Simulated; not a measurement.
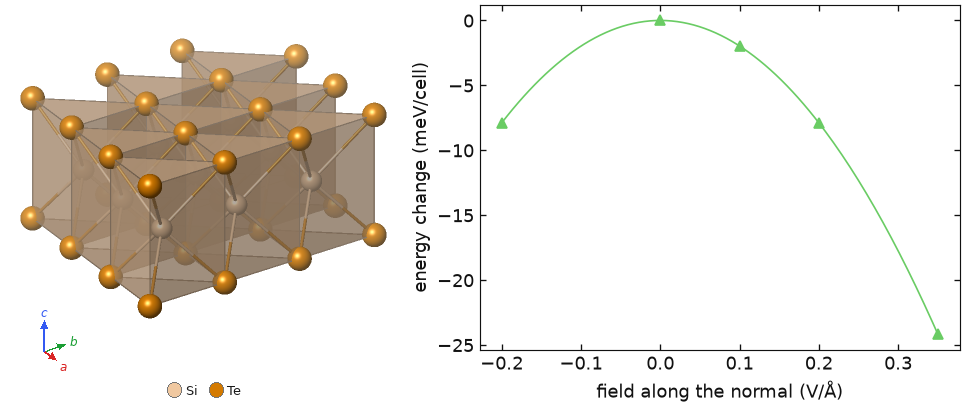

The figure shows the energy change against field along the normal for SiTe₂ (a slab or sheet, periodic in two directions). The slab (repeated in the plane, vacuum cut away) is drawn beside the plot.

Structure:
```yaml
crystal:
  lattice:
    - [3.52870, 0.00000, 0.00000]
    - [-1.76435, 3.05594, 0.00000]
    - [0.00000, 0.00000, 32.00000]
  atoms:
    - { symbol: Si, position: [0.00000, 0.00000, 0.50000] }
    - { symbol: Te, position: [0.33333, 0.66667, 0.55933] }
    - { symbol: Te, position: [0.33333, 0.66667, 0.44067] }
```

Computed with an electronic-structure code: a free-standing sheet in an external electric field along +c, atoms held, the sheet is isolated along c, plane waves with PAW datasets, Γ-centred k mesh. Level: PBE with D3(BJ), no spin polarisation.

- wave cutoff: 420 eV
- k mesh: 12×12×1
- occupations: Gaussian
- smearing width: 0.1 eV
- cell kind: slab
- boundary: isolated

Q: What polarisability and permanent dipole follow from the curve?

A: A parabola through the points at small field, E = −pF − αF²/2, gives a polarisability α of 0.39 e·Å²/V per cell and a dipole p of 0.000 e·Å, zero within the fit.

Q: How does the energy change depend on the field?

A: Among the computed points it is highest at 0.00 V/Å and falls on both sides, to −7.89 meV/cell at −0.20 V/Å and −24.16 meV/cell at 0.35 V/Å, as the field polarises the system.

Limits of the calculation: xc potential rough in thin density.

Time and hardware: 4 timed runs behind this (PBE+D3(BJ) single point; inputs of 3 atoms) needed 23 to 28 s of wall time each, on one thread of Arm Neoverse V2. Launch command: `dft run input.yaml --threads 1 --pin off --max-ram 2560MiB --backend cpu --events-out ev --progress --plain --runs-dir out`. The hosts were shared, and the program was a development build.
